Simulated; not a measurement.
System: RbVCl₃, space group Pm-3m (No. 221) (cell built by us, not taken from a database).

Starting cell:
```
CELL_PARAMETERS angstrom
5.02515 0.00000 0.00000
0.00000 5.02515 0.00000
0.00000 0.00000 5.02515
ATOMIC_POSITIONS crystal
Rb 0.00000 0.00000 0.00000
V 0.50000 0.50000 0.50000
Cl 0.50000 0.50000 0.00000
Cl 0.50000 0.00000 0.50000
Cl 0.00000 0.50000 0.50000
```

Calculation: several magnetic starts of one crystal ranked at fixed atoms, signs over the magnetic atoms (u up, d down), a propagation vector with a half doubling the cell with reversed moments; plane-wave DFT of a periodic cell, U on orthogonalised atomic d orbitals. Level: PBE. Hubbard U_eff: V 4 eV.

```json
{"setting": "cell charge", "value": "0 e"}
{"setting": "exact exchange fraction", "value": "0"}
{"setting": "potentials", "value": "PAW default"}
{"setting": "wave cutoff", "value": "420 eV"}
{"setting": "k mesh", "value": "8x8x8"}
{"setting": "k shift", "value": "none"}
{"setting": "occupation rule", "value": "Gaussian"}
{"setting": "occupation width", "value": "0.05 eV"}
```

The k mesh is that of the cell as given; doubled cells use half as many points along the doubled vectors; key: 1 = non-magnetic; 2 = ferromagnetic; 3 = antiferromagnetic doubled q=(1/2 1/2 1/2).

What does the calculation give for the energy above the lowest of each magnetic start?

Among these starts the lowest is no. 3; the next, no. 2, is 7 meV/atom higher. In rising order: no. 3 (0), no. 2 (7), no. 1 (835), in meV/atom. The largest site moment, in μB, is 0.000 for no. 1, 2.518 for no. 2 and 2.528 for no. 3. The final order is non-magnetic for no. 1, ferromagnetic for no. 2 and antiferromagnetic for no. 3.

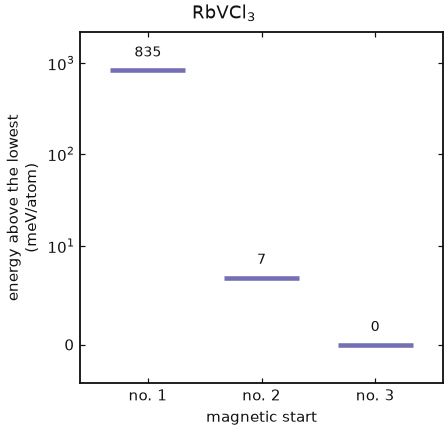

The energy axis is linear near zero and logarithmic beyond.

Caveats: filled bands differ between k-points; the state may not be the lowest.

Time and hardware: 3 timed runs behind this (PBE+U single point; inputs of 5 to 10 atoms) took 12 to 85 s of wall time each, on one thread of Arm Neoverse V1. Launch command: `dft run input.yaml --threads 1 --pin off --max-ram 2560MiB --backend cpu --events-out ev --progress --plain --runs-dir out`. The hosts were shared with other jobs. The program was a development build.
